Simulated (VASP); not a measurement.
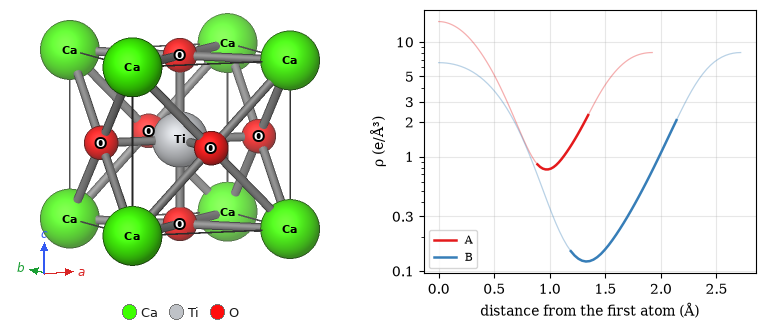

Figure 1: CaTiO3. Valence charge density (pseudo) along straight lines between neighbouring atoms. Thin, pale parts lie inside the atomic spheres. The structure is drawn too.

Space group Pm-3m; a generated structure, not necessarily the stable one.

The calculation used Kohn-Sham DFT of a periodic cell, PBEsol, VASP PAW PBE potentials, recommended (VASP 6.6.1).

In a PAW calculation such maps are meaningful between the atoms, not at the nuclei.

Question: Which curve belongs to which contact (Ca–O and Ti–O)? The first atom named is at distance zero.

Answer: Curve A: Ti–O (1.92 Å): ρ at the midpoint is about 0.77 e/Å³. Curve B: Ca–O (2.72 Å): ρ at the midpoint is about 0.12 e/Å³.

Timing: the VASP run behind this (5 atoms in its input) took 33 s on 2 MPI ranks of Intel Xeon Platinum 8375C (Ice Lake). Command: `mpirun -np 2 vasp_std > vasp.out`. The host was shared with other jobs.
